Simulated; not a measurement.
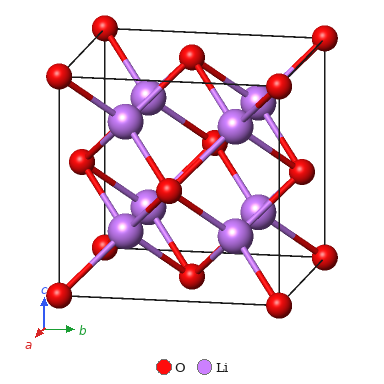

System: Li₂O, space group Fm-3m (No. 225) (cell built by us, not taken from a database). The picture shows the conventional cell.

Starting cell:
```yaml
crystal:
  lattice:
    - [0.00000, 2.28996, 2.28996]
    - [2.28996, 0.00000, 2.28996]
    - [2.28996, 2.28996, 0.00000]
  atoms:
    - { symbol: O, position: [0.00000, 0.00000, 0.00000] }
    - { symbol: Li, position: [0.25000, 0.25000, 0.25000] }
    - { symbol: Li, position: [0.75000, 0.75000, 0.75000] }
```

Computed with an electronic-structure code: perturbation theory at the zone centre of a relaxed insulator, optical modes (intensities summed over a level), dielectric tensors and Born charges, a negative frequency is imaginary, spin-unpolarised plane waves. Level: PBEsol.

periodic directions 3; potentials PAW; wave cutoff 420 eV; k mesh 8×8×8.

Describe the result: the infrared spectrum of the zone-centre phonons.

The strongest infrared line is at 443.5 cm⁻¹, the only infrared-active level.

```tsv
frequency (cm⁻¹)	degeneracy	infrared ((debye/Å)²/amu)
443.5	3	30
535.0	3	0
```

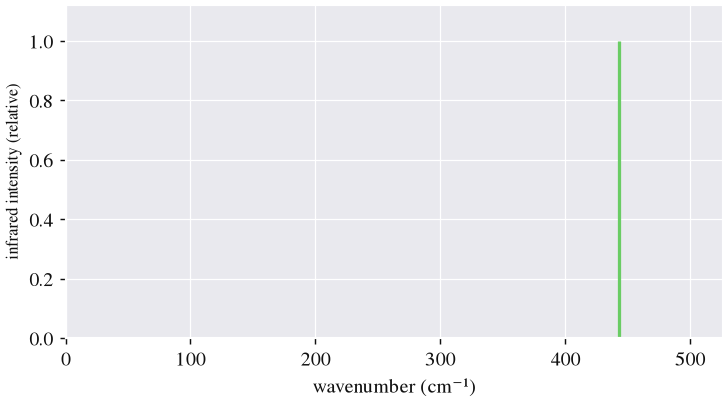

The spectrum is scaled to its strongest line. These are zero-field (TO) frequencies; inactive modes don't show.

Time and hardware: the PBEsol phonon run behind this took 2.9 s of wall time on 4 threads of Arm Neoverse V1, with a peak memory of 0.38 GiB. Command: `dft run input.yaml --threads 4 --pin off --max-ram 7372MiB --backend cpu --events-out ev --progress --plain --runs-dir out`. The host was shared with other jobs. The program was a development build.
